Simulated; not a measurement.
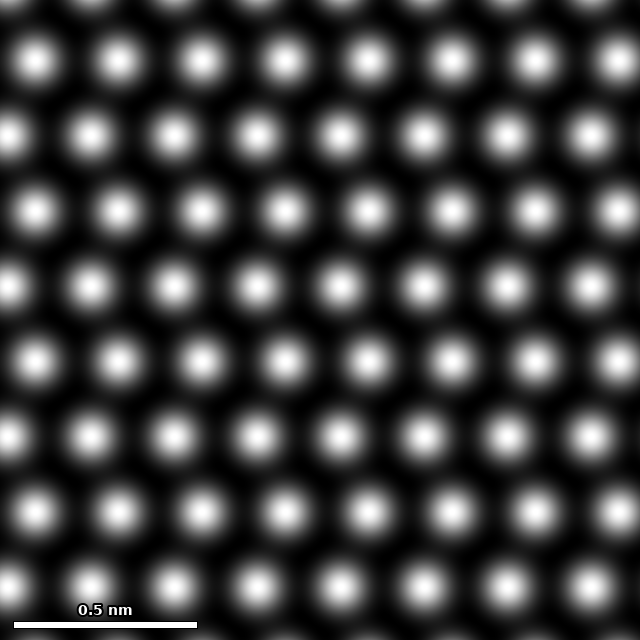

An image along [100] of one of the structures below (computed or model cells, partly hypothetical, each in its standard cell). Simulated as the projected potential of neutral atoms (B = 0.8 Å²) blurred by a 0.89 Å probe, the thin-sample limit of integrated differential phase contrast.

A. Ru
Space group P6_3/mmc (No. 194). a = 2.643 Å, b = 2.643 Å, c = 4.132 Å, α = 90.00°, β = 90.00°, γ = 120.00°
```
atom  site  symmetry       x       y       z
  Ru    2d      -6m2  0.3333  0.6667  0.7500
```

B. C
Space group Fd-3m:1 (No. 227). a = 3.572 Å, b = 3.572 Å, c = 3.572 Å, α = 90.00°, β = 90.00°, γ = 90.00°
```tsv
atom	site	symmetry	x	y	z
C	8a	-43m	0.2500	0.7500	0.7500
```

C. Al
Space group Im-3m (No. 229). a = 3.214 Å, b = 3.214 Å, c = 3.214 Å, α = 90.00°, β = 90.00°, γ = 90.00°
```json
{"atom": "Al", "site": "2a", "symmetry": "m-3m", "x": "0.0000", "y": "0.0000", "z": "0.0000"}
```

D. Ru
Space group Fm-3m (No. 225). a = 3.761 Å, b = 3.761 Å, c = 3.761 Å, α = 90.00°, β = 90.00°, γ = 90.00°
```
atom  site  symmetry       x       y       z
  Ru    4a      m-3m  0.0000  0.0000  0.0000
```

Which of them gives this image?

Answer. A, Ru. Along [100] the projected cells are A 2.29 × 4.13 Å, 90°; B 1.26 × 1.26 Å, 90°; C 2.27 × 2.27 Å, 90°; D 1.88 × 1.88 Å, 90°. The image repeats as A does.

Structure A: the geometry relaxed at fixed volume with DFT HSE06, scalar-relativistic, plane waves, PAW.

Timing: 4 timed runs behind this needed 0.27 s to 2 min of wall time each, on 4 threads (processor not recorded). For example: HSE06 single point, 65 s; HSE06 fixed-volume relaxation (2 atoms), 2 min. The times give a sense of scale, and aren't a controlled comparison. The program was a development build.
